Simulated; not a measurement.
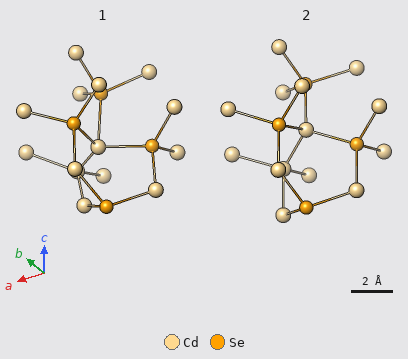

Two geometries of a defect cell of composition Cd49Se47 (cell charge −2), drawn at one scale. One is the start of a relaxation, the other its converged end. The picture is a ball-and-stick view of the atoms within 5.0 Å of the atom that moves most (axes of the cell of the calculation (origin shifted)), seen from a free direction.

These are results of an electronic-structure code, DFT, PBEsol, PAW, plane waves, not measurements. Set-up: plane-wave cutoff 420 eV; k-point mesh 1 × 1 × 1; mesh shifted by (0.25, 0.25, 0.25); no spin polarisation; atoms relaxed in a fixed cell; force threshold 0.03 eV/Å; at most 80 steps.

Question: Which of the two is the end point?

Answer: Structure 1 is the relaxed one. The largest move is that of a Cd atom, 0.95 Å along [1 0 −3]. Largest moves by element: Cd 0.95 Å, Se 0.48 Å. The cell stays as it was. Some distances before and after: Cd–Se 2.636 → 3.095 Å, Cd–Cd 2.639 → 2.758 Å, Cd–Cd 2.657 → 2.752 Å, Cd–Se 2.555 → 2.633 Å. Bond angles that change, for instance: Cd–Cd–Cd 110.4° → 65.0°, Se–Cd–Se 110.2° → 87.7°, Cd–Cd–Se 109.2° → 130.5°. Over 10 geometry steps the energy falls by 0.981 eV per cell of the calculation. Largest force component: 0.61 eV/Å at the start, 0.0093 eV/Å at the end. Cost: 25 s on 1 × NVIDIA GB200 with 8 threads of Arm Neoverse-V2, peak memory 2.7 GiB.

Limits of the set-up: the cell is charged, on a uniform background, and energies carry no finite-size correction.
